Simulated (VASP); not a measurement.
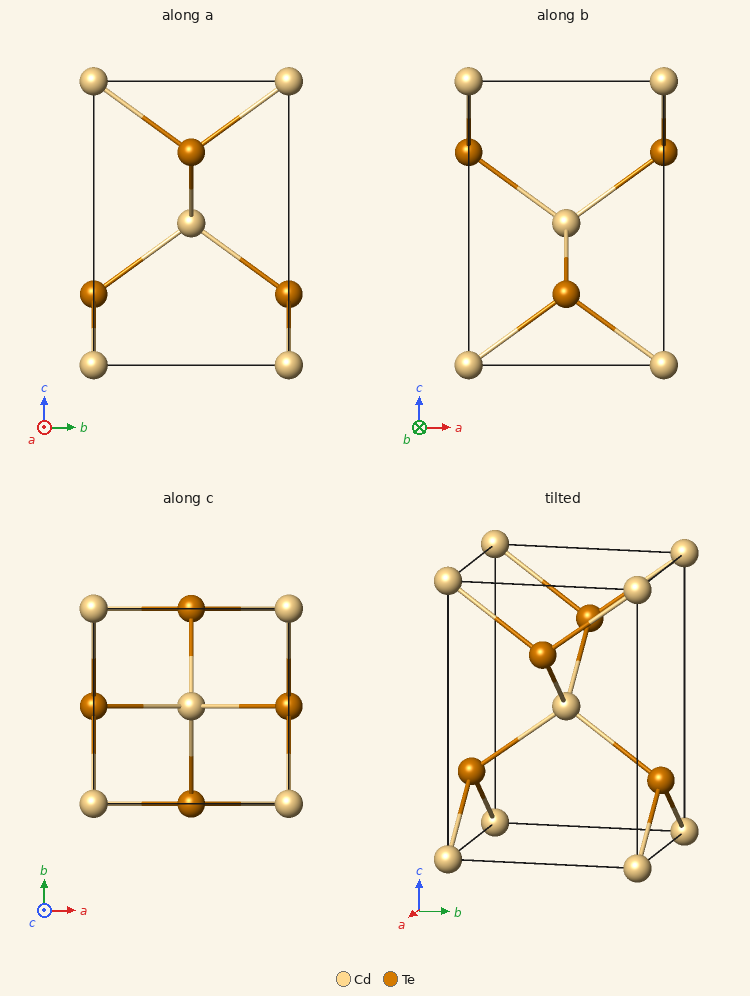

Shown here is a ball-and-stick view of the crystal, taken along the a axis, along the b axis, along the c axis and slightly off an axis. Thin lines show the conventional unit cell, with boundary atoms drawn in all their periodic places.

Lattice parameters: a = 4.582 Å, b = 4.582 Å, c = 6.663 Å, α = 90.00°, β = 90.00°, γ = 90.00°.

### Give the structure in the form of a table of Wyckoff sites.

Space group I-4m2 (No. 119).
```
atom  site       x       y       z
  Cd    2a  0.0000  0.0000  0.0000
  Te    2d  0.5000  0.0000  0.2500
```

The starting point was a structure type filled with these elements by a generator (whether the compound takes this form wasn't checked). The cell was then strained or its atoms displaced on purpose. It went into a calculation with VASP.

Timing: the PBE single point behind this (2 atoms in its input) needed 41 s on one MPI rank of Intel Xeon Platinum 8488C. Command: `mpirun -np 1 vasp_std`. The host was shared, so the time is rough.
